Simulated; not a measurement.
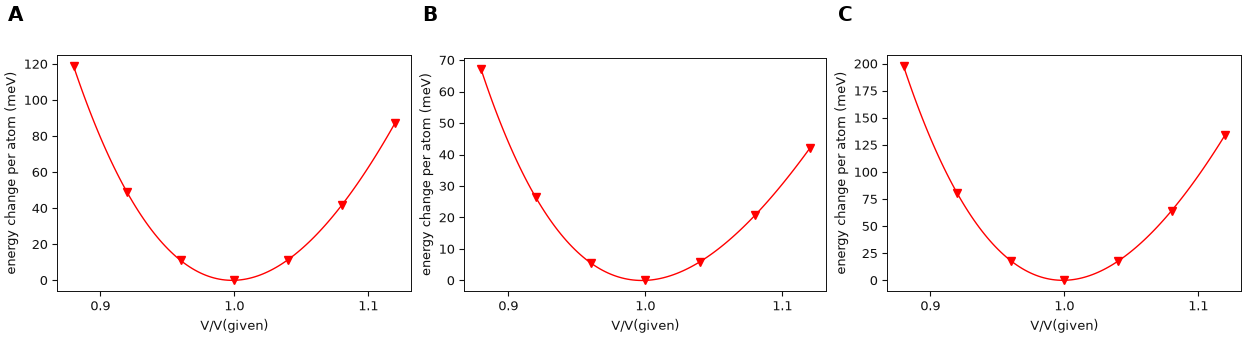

Each panel shows the energy change per atom against V/V(given) for one of these solids: Ag, Pm-3m (No. 221), 22.4 Å³/atom; Hf, Fm-3m (No. 225), 23.2 Å³/atom; Mo, P6/mmm (No. 191), 16.8 Å³/atom.

Method: plane-wave DFT, scalar-relativistic PAW made under PBE with cores redone for the functional, no dispersion; the given relaxed cell is scaled uniformly, energy at zero smearing counts from the unscaled cell, pressure at the given Fermi-Dirac smearing is positive in compression. Level: BLYP, no spin polarisation.

Match the panels to the solids.

Answer. A is Hf (energy change per atom from 0 meV to 119 meV, V0 23.13 Å³/atom, B0 97 GPa); B is Ag (energy change per atom from 0.00 meV to 67.25 meV, V0 22.39 Å³/atom, B0 52 GPa); C is Mo (energy change per atom from 0 meV to 198 meV, V0 16.78 Å³/atom, B0 213 GPa).

Run times: 21 timed runs behind this (BLYP equation of state) needed 0.74 to 4.4 s of wall time each (median 1.5 s), on 2 threads of Arm Neoverse V1 (where recorded). Some hosts were shared, and the program was a development build.
